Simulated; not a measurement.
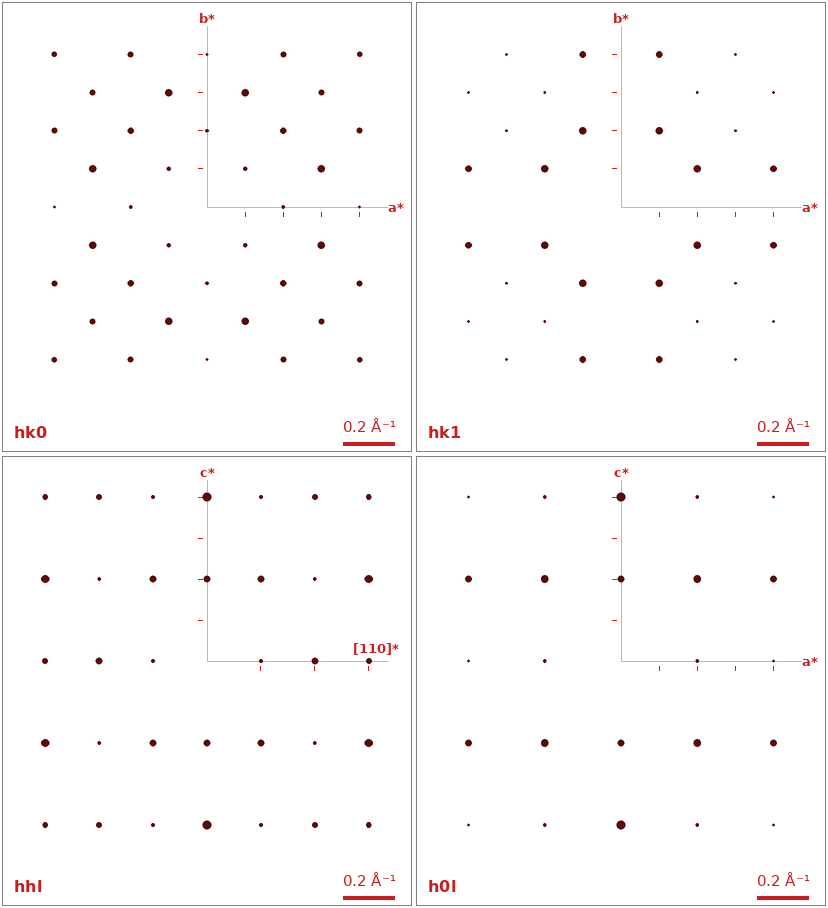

Four undistorted layers of reciprocal space, calculated for a single crystal (X-rays, kinematic |F|², B = 0.5 Å²). Tick marks count the reciprocal lattice steps of the conventional cell along each axis.

The compound is Te2Mo. Structure: the geometry relaxed with DFT, PAW plane waves, pbe; the starting structure was generated, so it need not be a known form of this composition.

What cell do the layers give?

a* = 0.151, b* = 0.151, c* = 0.162 Å⁻¹; the cell is tetragonal with a = 6.64 Å, c = 6.17 Å.

Which reflection conditions do the layers show?

Reflections are present only under these conditions. hkl: h + k + l = 2n; hk0: h + k = 2n; h0l: h = 2n, l = 2n; hhl: l = 2n; h00: h = 2n; 00l: l = 2n. The lattice is body-centred (I).

Which space groups fit?

The intensities have Laue symmetry 4/mmm (the hk0 layer shows 4mm, hk1 shows 4mm). With these conditions the candidates are I4cm (No. 108), I-4c2 (No. 120), I4/mcm (No. 140). Diffraction geometry alone does not choose among them; the structure has I4/mcm.

Cost: the run behind this (6 atoms in its input) took 2.4 min (wall time) on 2 threads of Arm Neoverse N1, with a peak memory of 0.64 GiB. The command was `dft run input.yaml --threads 2 --pin off --max-ram 2560MiB --backend cpu --events-out ev --progress --plain --runs-dir out`. The host was shared with other jobs. The program was a development build.
